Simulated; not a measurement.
## Geometry relaxation, with input and output: GaN (part 2 of 2)

Continued. System: GaN (Pm-3m, 2 atoms in the cell). Method: DFT, PBEsol, plane waves, PAW, no spin polarisation; cutoff 420 eV, 8×8×8 k-mesh, Fermi–Dirac smearing of 0.03 eV. The structure was built on a prototype by a generator.

**Log, continued**
```
relax step   6: F+E_penalty+E_count = -4119.64901277 eV  Δ(F+E_penalty+E_count) = -1.879e-4 eV  max|allowed force component| = 7.889e-31 eV/Å  Δτ_max = 0.0000 Å  P = -0.001 GPa  Ω = 19.724 Å³  energy of the carried Pulay correction = +1.352e-4 eV  (6 SCF iters, dr2 threshold 2.00e-7 eV, accepted)
iter 1 solved again at ethr=1.74e-9 eV; its pass at ethr=3.10e-3 eV (dr2=3.12e-7 eV) is discarded
SCF iter   1: F=—  HF=-4119.648794 eV  |F-HF|=—  |Δ(HF+E_count)|=         —  Δρ=1.91e-5  dr2=1.71e-8  ethr=1.74e-9  ⟨swp⟩=3.2  Hψ=3795  notcnv=0
preconditioner: auto → none  [insulator: Δε(μ)=0.104 eV  Ē_g=18.161 eV  σ=0.030 eV  W_gap=0.69  n_scr=6 (ndim 8)  ℏωp=35.5 eV  f_vac=0.000  D(μ)=0.72/eV (n_scr^D=6)  ε∞_Penn≈4.8]
SCF iter   2: F=—  HF=-4119.648807 eV  |F-HF|=—  |Δ(HF+E_count)|=   1.31e-5  Δρ=9.87e-6  dr2=4.02e-9  ethr=9.48e-11  ⟨swp⟩=2.0  Hψ=764  notcnv=0
SCF iter   3: F=—  HF=-4119.648807 eV  |F-HF|=—  |Δ(HF+E_count)|=   4.12e-9  Δρ=1.97e-6  dr2=3.34e-10  ethr=2.23e-11  ⟨swp⟩=2.0  Hψ=769  notcnv=0
iter 4 did not close the SCF: its close was put off for the readings that it lacked (scf_convergence_deferred on its scf_iter line)
SCF iter   4: F=-4119.648807 eV  HF=-4119.648807 eV  |F-HF|=4.55e-12  |Δ(HF+E_count)|=  1.26e-10  Δρ=4.81e-7  dr2=1.40e-11  ethr=1.86e-12  ⟨swp⟩=2.0  Hψ=767  notcnv=0
iter 5 did not close the SCF: its close was put off for the readings that it lacked (scf_convergence_deferred on its scf_iter line)
SCF iter   5: F=-4119.648807 eV  HF=-4119.648807 eV  |F-HF|=9.09e-13  |Δ(HF+E_count)|=  7.28e-12  Δρ=5.88e-8  dr2=2.50e-13  ethr=1.00e-12  ⟨swp⟩=1.0  Hψ=455  notcnv=0
iter 6 did not close the SCF: its close was put off for the readings that it lacked (scf_convergence_deferred on its scf_iter line)
SCF iter   6: F=-4119.648807 eV  HF=-4119.648807 eV  |F-HF|=9.09e-13  |Δ(HF+E_count)|=  9.09e-13  Δρ=7.05e-9  dr2=3.67e-15  ethr=1.00e-12  ⟨swp⟩=1.0  Hψ=455  notcnv=0
iter 7 did not close the SCF: its close was put off for the readings that it lacked (scf_convergence_deferred on its scf_iter line)
SCF iter   7: F=-4119.648807 eV  HF=-4119.648807 eV  |F-HF|=0.00e0  |Δ(HF+E_count)|=    0.00e0  Δρ=8.76e-10  dr2=7.60e-17  ethr=1.00e-12  ⟨swp⟩=1.0  Hψ=455  notcnv=0
SCF iter   8: F=-4119.648807 eV  HF=-4119.648807 eV  |F-HF|=1.82e-12  |Δ(HF+E_count)|=  9.09e-13  Δρ=8.44e-11  dr2=4.62e-19  ethr=1.00e-12  ⟨swp⟩=2.0  Hψ=1269  notcnv=0
SCF 7 converged in 8 iterations: F = -4119.648807 eV  dr2 = 4.62e-19
relax step   7: F+E_penalty+E_count = -4119.64880666 eV  Δ(F+E_penalty+E_count) = +2.061e-4 eV  max|allowed force component| = 7.889e-31 eV/Å  Δτ_max = 0.0000 Å  P = -0.005 GPa  Ω = 19.724 Å³  stress off target by 4.71e-3 GPa  SCF on the basis re-selected at this cell (its energy is not comparable with the rows above)  (8 SCF iters)
```

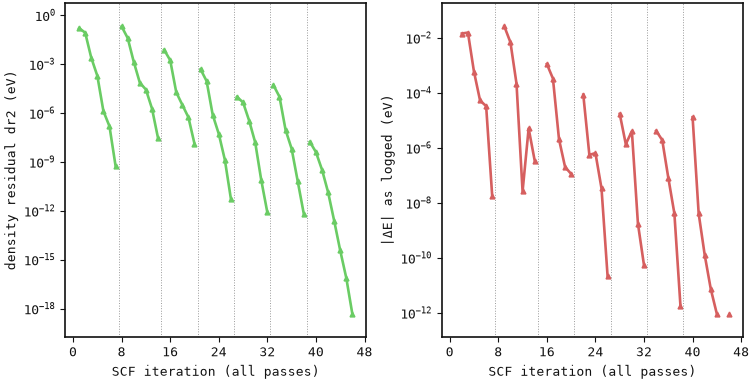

*Convergence of the self-consistent field: density residual dr2 and size of the energy change against the SCF iteration. The dotted lines part the SCF passes of the relaxation: geometry steps, rejected trials and re-solves on a re-selected basis.*

The 7 passes take 6 to 8 iterations each, 46 in all.

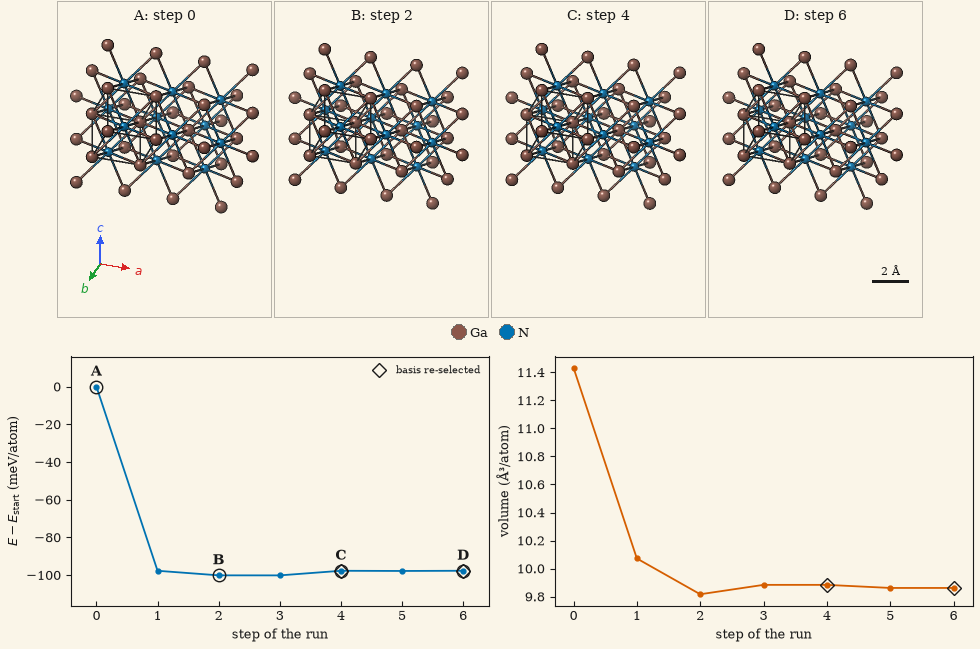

*Frames of the relaxation (ball-and-stick view of the cell of the calculation, repeated 3 × 2 × 2, seen at an oblique angle) above the curves, on which the letters mark them (the first geometry is step 0 here and step 1 in the log).*

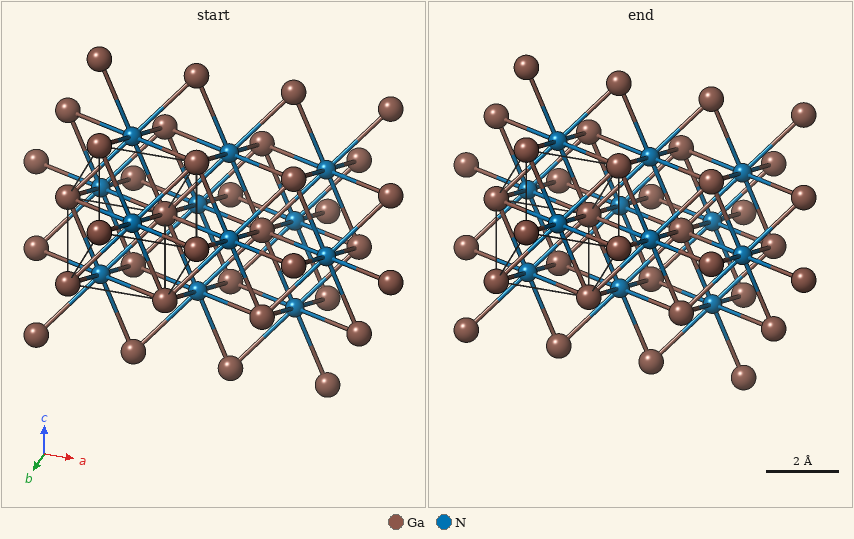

*Before (left) and after (right) the relaxation, at one scale (ball-and-stick view of the cell of the calculation, repeated 3 × 2 × 2, seen at an oblique angle).*

The atoms keep their places relative to the cell (all moves are under 0.005 Å). The drawn cell changes as follows: a = b = c 2.838 → 2.702 Å (−4.8 %); the volume changes by −13.7 %. Among the contacts that change: Ga1–N2 2.458 → 2.340 Å. The space group stays Pm-3m (No. 221). After 4 geometry steps the energy has fallen by 97.8 meV per atom. All forces vanish by symmetry, so only the cell relaxes. The pressure goes from −17.33 to 0.00 GPa. The energy change given includes the shifts at the re-selections in mid-walk, which come without any move. A last SCF at the same geometry on a re-selected plane-wave basis shifts the energy by +0.1 meV per atom. (Atoms are counted from 1 in the order of the input.)

```
basis re-selected at this cell: Δ(F+E_penalty+E_count) = +2.061e-4 eV, ΔP = -0.004 GPa vs the last step (what re-selecting the basis moved, of the pressure what is left beyond the Pulay correction that the steps carried, after the strain that the cell walked since its last selection, with what the two solves' SCF thresholds leave and, on support functions, any second-order correction that the steps lacked; it is no measure of the basis error at this ecutwfc). This SCF's stress stands 4.71e-3 GPa from its target on what of the cell is left free (relax.cell.stress_tol is 5.00e-2 GPa) and its largest allowed force component is 7.89e-31 eV/Å (relax.f_tol is 1.00e-2 eV/Å): within both
SCF converged after 8 iterations
Free energy (F): -4119.648807 eV
Harris-Foulkes:  -4119.648807 eV  (|F-HF|=1.82e-12)
Internal energy: -4119.646228 eV  (E = F + TS)
E sigma→0 (E₀):  -4119.647518 eV
Entropy (-TS):   -0.002578 eV (-1.289 meV/atom)
Fermi energy:    13.105351 eV
--- Per-component energies (eV) ---
  E_band       = 34.114429
  E_kinetic    = 243.231072
  E_local      = -1670.406249  (includes V_loc(G=0)·N_el)
  E_nonlocal   = 476.221689
  E_hartree    = 777.490826
  E_xc         = -127.099437
  E_vxc        = -133.049688  (∫ρ·V_xc dr)
  E_paw        = -2075.389736  (= ΣΔE_a)
  E_vpaw       = -436.863915  (= ΣTr[D̂ρ^β])
  E_aug_tail   = -0.000133  (compensation charges beyond the density's cutoff)
  E_ewald      = -1744.585339
  E_core_change = 0.891077  (= ΣΔE_core)
  E_smearing   = -0.002578  (= −TS)
  E_closure    = 0.000000  (closes the sum)
  Σ components = -4119.648807   (vs F -4119.648807, Δ=0.00e0)
--- Forces (eV/Å), atoms counted from 1 ---
  atom   1  Ga     0.00000000     0.00000000    -0.00000000
  atom   2  N      0.00000000     0.00000000     0.00000000
  max |Σ_I F_I| component: 1.58e-30 eV/Å
--- Stress (GPa, compression-positive) ---
       -0.004710      -0.000000       0.000000
       -0.000000      -0.004710      -0.000000
        0.000000      -0.000000      -0.004710
  P = ⅓ Tr σ = -0.0047 GPa (-0.047 kbar)
--- Relaxed structure (5 steps of the walk, 5 accepted, 2 SCFs on fresh bases) ---
  F+E_penalty+E_count = -4119.64880666 eV   max|allowed force component| = 7.889e-31 eV/Å   (the final SCF, on the basis selected at the relaxed cell)
  cell:  # Å, volume = 19.7238 Å³
    - [2.7018644675894534, 2.5679065925163146e-33, 1.412348625883973e-33]
    - [1.5407439555097887e-33, 2.7018644675894534, -1.2839532962581572e-34]
    - [1.412348625883973e-33, -1.4444474582904267e-34, 2.7018644675894534]
  atoms:
    - { symbol: Ga, position: [8.282873344690654e-47, -1.8094952854089366e-34, -1.809495285408936e-34] }
    - { symbol: N, position: [0.5, 0.5, 0.5] }
```

**Trajectory as extended XYZ (Å, eV, eV/Å), 7 frames, from step=1 to step=7**
```
2
Lattice="2.8383 0.0000 0.0000 0.0000 2.8383 0.0000 0.0000 0.0000 2.8383" Properties=species:S:1:pos:R:3:forces:R:3 step=1 energy=-4119.45343 pressure_GPa=-17.33
Ga    0.0000    0.0000    0.0000    0.0000   0.0000   0.0000
N     1.4191    1.4191    1.4191    0.0000   0.0000   0.0000
2
Lattice="2.7209 0.0000 0.0000 0.0000 2.7209 0.0000 0.0000 0.0000 2.7209" Properties=species:S:1:pos:R:3:forces:R:3 step=2 energy=-4119.64881 pressure_GPa=-3.11
Ga    0.0000    0.0000    0.0000    0.0000   0.0000   0.0000
N     1.3605    1.3605    1.3605    0.0000   0.0000   0.0000
2
Lattice="2.6977 0.0000 0.0000 0.0000 2.6977 0.0000 0.0000 0.0000 2.6977" Properties=species:S:1:pos:R:3:forces:R:3 step=3 energy=-4119.65366 pressure_GPa=1.14
Ga    0.0000    0.0000    0.0000    0.0000   0.0000   0.0000
N     1.3489    1.3489    1.3489    0.0000   0.0000   0.0000
2
Lattice="2.7039 0.0000 0.0000 0.0000 2.7039 0.0000 0.0000 0.0000 2.7039" Properties=species:S:1:pos:R:3:forces:R:3 step=4 energy=-4119.65371 pressure_GPa=-0.04
Ga    0.0000    0.0000    0.0000    0.0000   0.0000   0.0000
N     1.3519    1.3519    1.3519    0.0000   0.0000   0.0000
2
Lattice="2.7039 0.0000 0.0000 0.0000 2.7039 0.0000 0.0000 0.0000 2.7039" Properties=species:S:1:pos:R:3:forces:R:3 step=5 energy=-4119.64883 pressure_GPa=-0.38
Ga    0.0000    0.0000    0.0000    0.0000   0.0000   0.0000
N     1.3519    1.3519    1.3519    0.0000   0.0000   0.0000
2
Lattice="2.7019 0.0000 0.0000 0.0000 2.7019 0.0000 0.0000 0.0000 2.7019" Properties=species:S:1:pos:R:3:forces:R:3 step=6 energy=-4119.64901 pressure_GPa=-0.00
Ga    0.0000    0.0000    0.0000    0.0000   0.0000   0.0000
N     1.3509    1.3509    1.3509    0.0000   0.0000   0.0000
2
Lattice="2.7019 0.0000 0.0000 0.0000 2.7019 0.0000 0.0000 0.0000 2.7019" Properties=species:S:1:pos:R:3:forces:R:3 step=7 energy=-4119.64881 pressure_GPa=-0.00
Ga    0.0000    0.0000    0.0000    0.0000   0.0000   0.0000
N     1.3509    1.3509    1.3509    0.0000   0.0000   0.0000
```

The run was set up as follows.

**Input file**
```yaml
crystal:
  lattice:
    - [2.83825729, 0.0, 0.0]
    - [0.0, 2.83825729, 0.0]
    - [0.0, 0.0, 2.83825729]
  atoms:
    - { symbol: Ga, position: [0.0, 0.0, 0.0] }
    - { symbol: "N", position: [0.5, 0.5, 0.5] }
kpoints:
  mp_grid: { grid: [8, 8, 8] }
hamiltonian:
  xc: pbesol
scf:
  occupations: { method: fermi_dirac, width: 0.03 }
relax:
  f_tol: 0.01
  cell: {}
  max_steps: 120
```

Command:
```bash
dft run input.yaml --threads 2 --pin off --max-ram 2211MiB --backend cpu --events-out ev --progress --plain --runs-dir out
```

**Results in brief**

- outcome: converged
- space group (tolerance 0.01 Å): Pm-3m (221)
- electrons treated: 18
- free energy: −4119.6488 eV
- Fermi energy: 13.105 eV
- pressure: 0.00 GPa
- final volume: 19.72 Å³
- largest force (length of the vector) at the end: under 0.001 eV/Å
- final cell: a = 2.702 Å, b = 2.702 Å, c = 2.702 Å, α = 90.00°, β = 90.00°, γ = 90.00°
- hardware: 2 threads of Arm Neoverse V2, 24 GiB of memory available, shared host
- wall time: 2.6 s (CPU time 4.7 s)
- peak memory: 0.28 GiB
